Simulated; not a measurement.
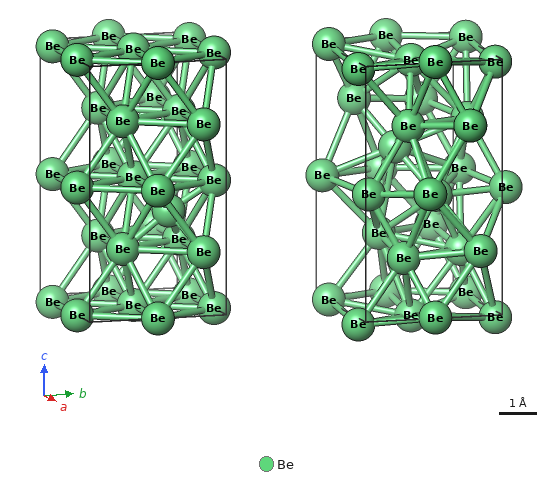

Two geometries of a defect cell of composition Be, drawn at one scale. One is the start of a relaxation, the other its converged end. A ball-and-stick model of the cell of the calculation (origin shifted), seen slightly off an axis.

Computed with DFT PBEsol, scalar-relativistic, plane waves, PAW. (plane-wave cutoff 420 eV; k-point mesh 3 × 3 × 2; occupations fermi dirac; smearing width 0.1 eV; no spin polarisation; atoms relaxed in a fixed cell; force threshold 0.08 eV/Å; at most 25 steps)

Question: Which of the two is the end point?

Answer: The right one is the relaxed one. It is an interstitial Be in hcp Be. The run prepares the start of a later molecular dynamics calculation, from a guessed geometry. The energy falls by 4.334 eV per cell of the calculation in 12 accepted moves (13 points after the start). The largest force component goes from 5.4 to 0.024 eV/Å. The line search rejected the trial step at point 11 of the run, counted from 0. The largest move is that of a Be atom, 0.96 Å along [−2 −1 2]. The cell doesn't change. Among the contacts that change: Be–Be 2.229 → 3.397 Å, Be–Be 2.229 → 3.328 Å, Be–Be 3.196 → 2.100 Å, Be–Be 2.229 → 3.231 Å. Bond angles that change, for instance: Be–Be–Be 173.7° → 124.7°, Be–Be–Be 172.0° → 125.0°, Be–Be–Be 89.8° → 124.9°. The run took 22 s on 1 thread of Intel(R) Xeon(R) 6975P-C (Granite Rapids), on a shared host, peak memory 0.4 GiB.

Limits of the set-up: the k-point mesh may be coarse for a cell with partly filled bands; the program's low-accuracy preset was used; the periodic images lie only 4.0 Å apart, so the values are limited by the cell's size.
